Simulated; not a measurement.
# Band-structure calculation, with input and output: HfO₂ (part 2 of 2)

The same run, continued: HfO₂ (slab, 12 atoms in the cell); DFT PBE, scalar-relativistic, plane waves, PAW, no spin polarisation; cutoff 420 eV, 9×9×1 k-mesh, Gaussian smearing of 0.05 eV. It belongs to a series of runs on one base structure; here: bands of the relaxed slab.

Geometry of the input (Å; fractional positions):
```
3.6046  0.0000  0.0000
-1.8023  3.1216  0.0000
0.0000  0.0000  26.0367
O  0.6667  0.3333  0.2697
O  0.0000  0.0000  0.3337
Hf 0.6667  0.3333  0.3411
O  0.3333  0.6667  0.3927
O  0.6667  0.3333  0.4603
Hf 0.3333  0.6667  0.4666
O  0.0000  0.0000  0.5181
O  0.3333  0.6667  0.5856
Hf 0.0000  0.0000  0.5920
O  0.6667  0.3333  0.6446
O  0.0000  0.0000  0.7340
Hf 0.6667  0.3333  0.7182
```

**Output, continued**
```
Levels:          The Fermi level and band energies are counted from a zero that moves with the ramp; work functions are not
Vacuum region:   at the solve's end the planar-averaged density reaches 2.09e-5 e/Å³ inside the ramp window [0.9434, 0.0603] (bound 1e-5 e/Å³)
--- Per-component energies (eV) ---
  E_band       = -1755.779509
  E_kinetic    = 3078.655043
  E_local      = -225872.689049  (includes V_loc(G=0)·N_el)
  E_nonlocal   = -4587.857981
  E_hartree    = 111020.200146
  E_xc         = -1785.385296
  E_vxc        = -1811.141391  (∫ρ·V_xc dr)
  E_paw        = -28971.868697  (= ΣΔE_a)
  E_vpaw       = 5414.414761  (= ΣTr[D̂ρ^β])
  E_aug_tail   = 0.019553  (compensation charges beyond the density's cutoff)
  E_efield     = 0.064112  (sawtooth field / dipole correction)
  E_vefield    = -17.570037  (∫n·V_field dr)
  E_ewald      = 79681.204167
  E_smearing   = -0.014581  (= −TS)
  E_closure    = -0.000000  (closes the sum)
  Σ components = -67437.672584   (vs F -67437.672584, Δ=0.00e0)
--- Forces (eV/Å), atoms counted from 1 ---
  atom   1  O      0.00000000     0.00000000    -0.00148765
  atom   2  O      0.00000000     0.00000000    -0.00097472
  atom   3  Hf    -0.00000000    -0.00000000     0.00407223
  atom   4  O      0.00000000     0.00000000    -0.00742565
  atom   5  O      0.00000000     0.00000000    -0.00000363
  atom   6  Hf    -0.00000000    -0.00000000     0.00479054
  atom   7  O      0.00000000     0.00000000     0.00504386
  atom   8  O      0.00000000     0.00000000     0.00164553
  atom   9  Hf    -0.00000000    -0.00000000    -0.00487593
  atom  10  O     -0.00000000    -0.00000000     0.00005256
  atom  11  O      0.00000000     0.00000000     0.00098709
  atom  12  Hf    -0.00000000     0.00000000    -0.00193439
  max |Σ_I F_I| component: 1.10e-4 eV/Å
--- Band table (eV; the first three rows and the last of 12) ---
  k-point 0: bands = ["-59.3174", "-59.0859", "-57.7289", "-55.8524", "-28.3886", "-27.9027", "-27.8624", "-27.8624", "-27.7186", "-27.7186", "-26.5564", "-26.3611", "-26.3611", "-24.7671", "-24.5477", "-24.5477", "-16.3868", "-16.1310", "-14.9020", "-14.8019", "-13.6132", "-13.4939", "-12.2395", "-10.5056", "-9.2645", "-9.2546", "-9.2546", "-9.2204", "-9.2204", "-9.1125", "-9.0914", "-8.9694", "-8.9694", "-8.9568", "-8.9568", "-8.9526", "-8.9516", "-8.8952", "-7.6115", "-7.6115", "-7.5996", "-7.5996", "-7.5948", "-7.5909", "-7.5380", "-5.7305", "-5.7280", "-5.7280", "-5.7071", "-5.7064", "-5.7064", "-5.6519", "-2.8227", "-2.8227", "-2.7011", "-2.7011", "-2.0204", "-1.5290", "-1.4969", "-1.4969", "-0.8548", "-0.2213", "-0.2213", "-0.1003", "-0.1003", "0.1167", "0.4967", "1.0636", "1.0636", "1.5488", "2.3851", "2.3851", "2.6814", "3.5017", "3.7055", "4.2334", "4.2334", "5.6316", "6.4259", "6.4259", "6.8520", "7.1504", "7.1504", "7.3419", "7.7144", "8.5747", "8.5747", "8.7152", "9.4711", "9.4711", "9.5289", "9.9388", "10.5987", "10.5987", "10.8902", "10.9831", "10.9831", "11.7952", "12.3112", "12.3112", "12.7881", "13.5507", "13.8390", "13.8390", "13.9455", "15.4526"]
  k-point 1: bands = ["-59.3164", "-59.0848", "-57.7278", "-55.8514", "-28.3849", "-27.9065", "-27.8935", "-27.8693", "-27.7611", "-27.7260", "-26.5523", "-26.4042", "-26.3686", "-24.7629", "-24.5932", "-24.5554", "-16.2974", "-16.0286", "-14.8334", "-14.7807", "-13.5327", "-13.4844", "-12.2664", "-10.4975", "-9.2645", "-9.2552", "-9.2533", "-9.2208", "-9.2191", "-9.1163", "-9.0945", "-8.9710", "-8.9687", "-8.9614", "-8.9600", "-8.9530", "-8.9494", "-8.8972", "-7.6131", "-7.6107", "-7.6041", "-7.6020", "-7.5933", "-7.5918", "-7.5398", "-5.7361", "-5.7308", "-5.7265", "-5.7207", "-5.7065", "-5.6955", "-5.6504", "-3.0038", "-2.7889", "-2.6883", "-2.5746", "-1.9260", "-1.7644", "-1.3672", "-1.3565", "-0.5382", "-0.4728", "-0.3080", "-0.2863", "-0.0876", "0.0370", "0.8439", "1.0261", "1.1076", "1.3138", "2.3449", "2.4383", "2.6343", "3.6700", "3.8803", "4.2375", "4.3619", "5.6912", "6.3162", "6.3640", "7.0719", "7.1827", "7.2787", "7.6552", "7.9198", "8.6142", "8.6232", "8.9742", "9.0760", "9.4003", "9.7748", "10.0899", "10.5456", "10.6370", "10.6458", "10.7563", "11.1093", "11.8649", "11.9969", "12.0738", "12.9115", "13.4278", "13.6196", "13.6543", "14.0996", "15.3799"]
  k-point 2: bands = ["-59.3139", "-59.0822", "-57.7252", "-55.8486", "-28.3756", "-27.9975", "-27.8898", "-27.8867", "-27.8651", "-27.7449", "-26.5422", "-26.5104", "-26.3876", "-24.7523", "-24.7054", "-24.5749", "-16.0845", "-15.7588", "-14.8921", "-14.4948", "-13.5865", "-13.1993", "-12.3331", "-10.4778", "-9.2646", "-9.2569", "-9.2501", "-9.2208", "-9.2159", "-9.1253", "-9.1053", "-8.9775", "-8.9736", "-8.9674", "-8.9635", "-8.9540", "-8.9434", "-8.9058", "-7.6195", "-7.6145", "-7.6097", "-7.6053", "-7.5956", "-7.5859", "-7.5480", "-5.7490", "-5.7458", "-5.7260", "-5.7230", "-5.7069", "-5.6887", "-5.6491", "-3.1674", "-2.9198", "-2.3466", "-2.2236", "-2.1273", "-1.8976", "-1.2762", "-0.9982", "-0.7719", "-0.5867", "-0.4223", "-0.4142", "0.0703", "0.3884", "0.5930", "0.9493", "1.2511", "1.4461", "2.2074", "2.2429", "2.7683", "3.6773", "4.2486", "4.5118", "4.7204", "5.6607", "6.2507", "6.3691", "7.2482", "7.3129", "7.8030", "7.9914", "8.3542", "8.5671", "8.6868", "8.7941", "9.0989", "9.5780", "9.6680", "10.1557", "10.1783", "10.4980", "10.7415", "10.7522", "11.1473", "11.4781", "11.7058", "12.2957", "12.8674", "13.0658", "13.1690", "13.7930", "14.1301", "14.6263"]
  k-point 11: bands = ["-59.3080", "-59.0759", "-57.7188", "-55.8421", "-28.3513", "-28.1465", "-28.0248", "-28.0005", "-27.8795", "-27.8668", "-26.6651", "-26.5268", "-26.5165", "-24.8700", "-24.7257", "-24.7184", "-15.6081", "-15.2114", "-14.8577", "-13.9773", "-13.5104", "-12.6397", "-12.3121", "-10.4379", "-9.2655", "-9.2559", "-9.2488", "-9.2113", "-9.2030", "-9.1709", "-9.1333", "-9.0225", "-8.9755", "-8.9727", "-8.9681", "-8.9520", "-8.9338", "-8.9268", "-7.6620", "-7.6159", "-7.6151", "-7.6099", "-7.5944", "-7.5766", "-7.5698", "-5.8083", "-5.7556", "-5.7262", "-5.7244", "-5.7088", "-5.6860", "-5.6433", "-2.8310", "-2.7245", "-2.4090", "-2.1329", "-1.7330", "-1.6899", "-1.5959", "-1.2589", "-0.9513", "-0.3724", "-0.2466", "-0.1042", "0.0309", "0.2994", "0.5825", "1.1899", "1.3859", "1.7251", "1.9919", "2.7381", "2.9619", "3.5658", "3.9001", "3.9828", "4.7294", "5.1297", "5.6868", "6.5541", "6.8767", "7.2010", "7.7965", "8.2789", "8.3579", "8.5876", "8.6434", "8.9914", "9.5619", "9.8173", "10.3765", "10.5099", "10.6157", "10.8801", "11.0918", "11.5318", "11.5532", "12.1941", "12.1992", "12.6640", "12.8030", "12.9337", "13.3254", "13.4670", "13.9842", "14.4072"]
--- Löwdin populations: 12 sites ---
  site symbol       q [e]
     0      O      6.2831
     1      O      6.5200
     2     Hf     24.6429
     3      O      6.6594
     4      O      6.6371
     5     Hf     24.6114
     6      O      6.6597
     7      O      6.6376
     8     Hf     24.6131
     9      O      6.6706
    10      O      6.6696
    11     Hf     24.9571
  spilling = 0.002884 (of n_electrons = 152.000000)
```

**File populations.tsv**
```
# site	symbol	l	j	q
# orbitals = lowdin
# n_electrons = 152.000000
# spilling = 0.002884
0	O	0_2S	-	1.847820
0	O	1_2P	-	4.435272
1	O	0_2S	-	1.697840
1	O	1_2P	-	4.822200
2	Hf	0_5S	-	1.975065
2	Hf	0_6S	-	0.415400
2	Hf	1_5P	-	5.973159
2	Hf	2_5D	-	2.286770
2	Hf	3_4F	-	13.992526
3	O	0_2S	-	1.734267
3	O	1_2P	-	4.925154
4	O	0_2S	-	1.684841
4	O	1_2P	-	4.952299
5	Hf	0_5S	-	1.972137
5	Hf	0_6S	-	0.441025
5	Hf	1_5P	-	5.975270
5	Hf	2_5D	-	2.228305
5	Hf	3_4F	-	13.994655
6	O	0_2S	-	1.734643
6	O	1_2P	-	4.925053
7	O	0_2S	-	1.684910
7	O	1_2P	-	4.952668
8	Hf	0_5S	-	1.972493
8	Hf	0_6S	-	0.446028
8	Hf	1_5P	-	5.975244
8	Hf	2_5D	-	2.224705
8	Hf	3_4F	-	13.994581
9	O	0_2S	-	1.746235
9	O	1_2P	-	4.924396
10	O	0_2S	-	1.741490
10	O	1_2P	-	4.928061
11	Hf	0_5S	-	1.978441
11	Hf	0_6S	-	0.603164
11	Hf	1_5P	-	5.976522
11	Hf	2_5D	-	2.404537
11	Hf	3_4F	-	13.994417
```

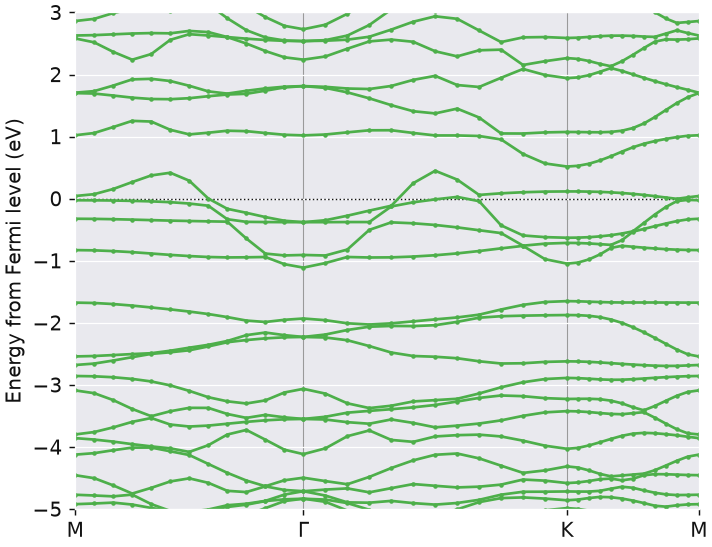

Band structure along M–Γ–K–M, with energies from the Fermi level. Bands cross the Fermi level: a metal at this level of theory.

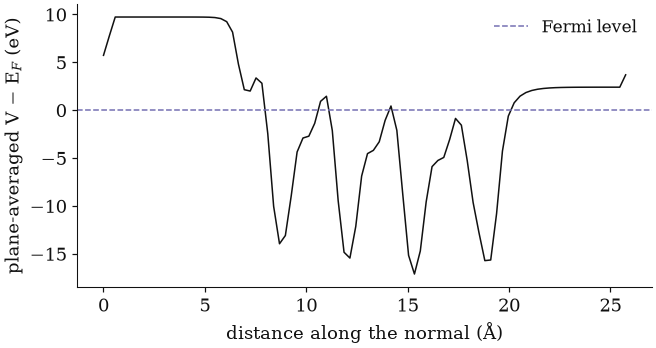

Plane average of the electrostatic potential energy of an electron across the cell, from the Fermi level. The vacuum level lies 2.40 eV above the Fermi level on the upper side and 9.72 eV on the lower.

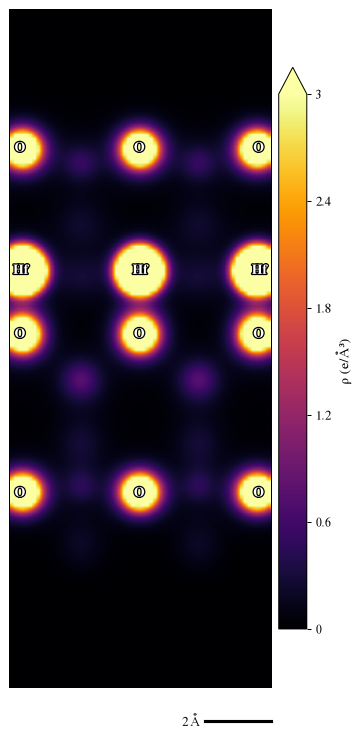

Valence electron density on the (010) plane of the calculation cell, a cut from vacuum to vacuum. Atoms in the plane: O and Hf. Hf–O (1.92 Å): ρ at the midpoint is about 1.2 e/Å³. The density dies away to nearly zero in the vacuum. In a PAW calculation such maps are meaningful between the atoms, not at the nuclei.

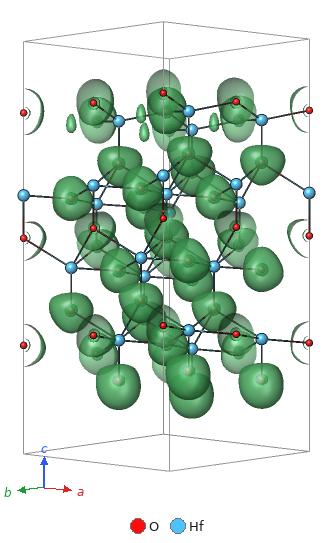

Isosurface of the ELF at 0.6 (green), seen at an oblique angle. Only the valence region is drawn (cores and ρ < 0.01 e/Å³ removed). Sticks mark near contacts. Counts are for one cell; the picture repeats the cell along the surface.  Values along some short contacts: Hf–O (1.86 Å): the ELF peaks at about 0.80 in the valence shell of O, 0.5 Å from its nucleus, and drops to about 0.30 between the two atoms; a polar contact without a shared pair, in a metal. Hf–O (1.92 Å): the ELF peaks at about 0.80 in the valence shell of O, 0.6 Å from its nucleus, and drops to about 0.25 between the two atoms; a polar contact without a shared pair, in a metal.

**Results in brief**

```json
{"quantity": "outcome", "value": "converged"}
{"quantity": "electrons treated", "value": "152"}
{"quantity": "free energy", "value": "−67437.6726 eV"}
{"quantity": "work function, top face", "value": "2.40 eV"}
{"quantity": "work function, bottom face", "value": "9.72 eV"}
{"quantity": "Fermi energy", "value": "4.612 eV"}
{"quantity": "gap on the k-point mesh", "value": "none (metallic)"}
{"quantity": "work function (upper face)", "value": "2.40 eV"}
{"quantity": "largest force (length of the vector)", "value": "0.007 eV/Å"}
{"quantity": "wall time", "value": "2.8 min (CPU time 5.5 min)"}
{"quantity": "peak memory", "value": "1.1 GiB"}
```

Notes on the run: the density in the vacuum is higher than it should be, so vacuum levels may be off; the exchange-correlation potential is rough where the density is thin. Spin–orbit coupling is left out, which matters for Hf.

Hardware used: 2 threads of Arm Neoverse V1. The host was shared, and the program was a development build.
